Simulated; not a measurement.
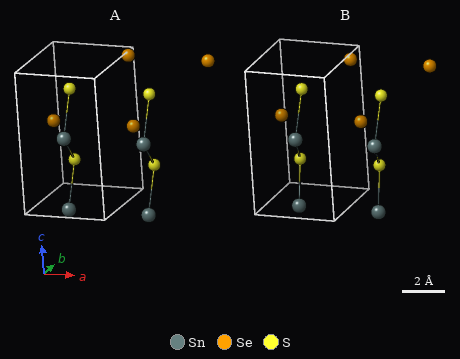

Two geometries of a crystal of SnSeS (a generated structure, set up in P1) (coarse preliminary run), drawn at one scale. One is the start of a relaxation, the other its converged end. Style: ball-and-stick. Shown: the cell of the calculation, repeated 2 × 1 × 1 with one cell outlined, slightly off an axis.

Theory: DFT PBE, scalar-relativistic, plane waves, PAW. Set-up: plane-wave cutoff 420 eV; k-point mesh 4 × 2 × 2; occupations gaussian; smearing width 0.1 eV; no spin polarisation; cell and atoms relaxed; force threshold 0.025 eV/Å; at most 60 steps.

Q: Which geometry has the lower energy?

A: Structure A is the relaxed one. The energy falls by 281 meV per atom in 6 accepted moves (7 points after the start). The largest force component goes from 4.6 to 0.0092 eV/Å. The pressure goes from 0.28 to 0.00 GPa. At 1 point the geometry stayed and the basis and grid were re-selected for the new cell (energy shift of 0.1 meV per atom at most each time). A Se atom moves most relative to the cell: 0.35 Å roughly along [1 1 1]. Largest moves by element: Se 0.35 Å, Sn 0.25 Å, S 0.19 Å. The volume changes by −2.2 %, with a 3.969 → 3.958 Å (−0.3 %), b 6.964 → 6.905 Å (−0.8 %), c 7.756 → 7.668 Å (−1.1 %), α 104.8° → 105.1°, β 89.9° → 90.1°, γ 93.1° → 89.9°. Near-neighbour distances that change, for instance: Se–Sn 2.891 → 2.574 Å, S–Sn 2.187 → 2.455 Å, S–Sn 2.710 → 2.455 Å, Se–Sn 2.817 → 2.573 Å. Bond angles that change, for instance: Se–Sn–S 129.7° → 113.7°, Se–Sn–S 125.9° → 113.5°, Se–Sn–Se 89.5° → 100.6°. The space group stays P1 (No. 1).

The PBE cell relaxation behind this (6 atoms in its input) took 43 s of wall time on one thread of Intel Xeon 6975P-C (Granite Rapids), with a peak memory of 0.5 GiB. The command was `dft run input.yaml --threads 1 --pin off --max-ram 3072MiB --backend cpu --events-out ev --progress --plain --runs-dir out`. The host was shared, and the program was a development build.
